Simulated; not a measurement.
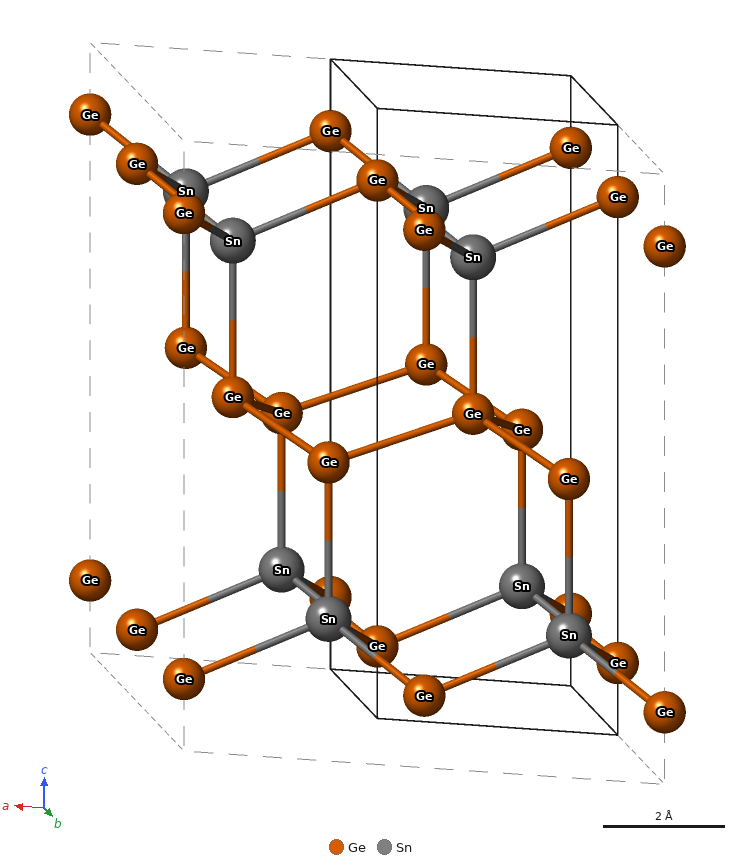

Shown here is a ball-and-stick view of the crystal, taken from a general direction. Shown are 2×2×1 repeats of the conventional unit cell, one of them outlined in solid lines.

SnGe2, space group P-3m1 (No. 164), a = 4.24 Å, b = 4.24 Å, c = 10.36 Å, α = 90.00°, β = 90.00°, γ = 120.00°.

All computed values are from the program, DFT, PBE with spin-orbit coupling, plane waves, PAW. Settings: a 420 eV plane-wave basis, the zone sampled with 12×12×4 points, Fermi-Dirac smearing of 0.02 eV, no moments seeded, so the run stays non-magnetic, spinor wavefunctions.

What does the calculation say: metal or gapped?

Answer. No gap: in this calculation bands cross the Fermi level.

Which way would the volume go on relaxing?

Answer. The computed pressure is 2.2 GPa (compressed: it would expand).

Its origin is a structure type filled with these elements by a generator (whether the compound takes this form wasn't checked). Earlier steps of the study, as a rule a relaxation of our own, may have changed the cell and positions, so they can lie some per cent off the listed ones. It went into a calculation with the program.

Run time: the run behind this (6 atoms in its input) needed 65 s of wall time on 4 threads of Intel Xeon Platinum 8488C (Sapphire Rapids), with a peak memory of 2.2 GiB. Launch command: `dft run input.yaml --threads 4 --pin off --max-ram 6451MiB --backend cpu --events-out ev --progress --plain --runs-dir out`. The host was shared with other jobs. The program was a development build.
